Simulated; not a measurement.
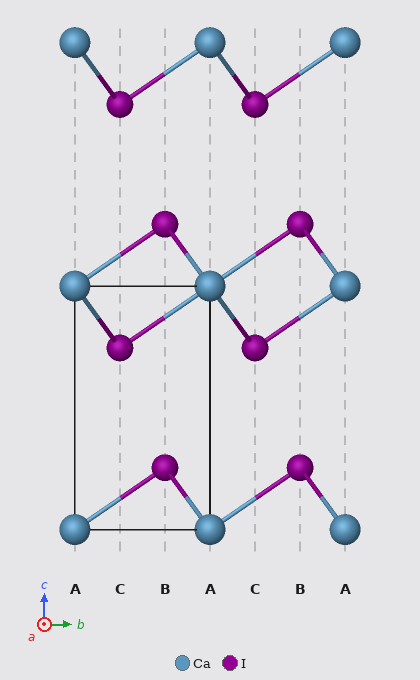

Projection along an edge of the hexagonal mesh, stacking direction c upwards. The dashed lines mark the three columns A (0, 0), B (1/3, 2/3) and C (2/3, 1/3). The sequence starts with the first layer at or above the cell's origin.

CaI₂. Coordinates: the input geometry of an electronic-structure calculation (not necessarily at equilibrium); the starting structure was generated, so it need not be a known form of this composition.

### Give the sequence of layers in one repeat, with element and column.

Ca(A) – I(B) – I(C) (three layers in 6.97 Å).

### How are the I layers alone stacked?

I layers alone: BC, the hexagonal close-packed type.

### Which positions between or in the I layers do the other atoms fill?

Ca: one octahedral site (per hexagonal cell). One of the two gaps between I layers is empty, 3.43 Å wide.

### What short polytype symbol fits?

Polytype symbol 1T, the symbol of a layered MX2 polytype (number of slabs in the repeat and lattice).

Heights of the layers:

| layer | atoms (column) | height (Å) | to next (Å) |
| --- | --- | --- | --- |
| 1 | Ca(A) | 0.00 | 1.77 |
| 2 | I(B) | 1.77 | 3.43 |
| 3 | I(C) | 5.20 | 1.77 |

Timing: the PBEsol single point behind this (3 atoms in its input) took 1.2 s of wall time on 4 threads (processor not recorded). Launch command: `dft run input.yaml --threads 4 --pin off --max-ram 3686MiB --backend cpu --events-out ev --progress --plain --runs-dir out`. The program was a development build.
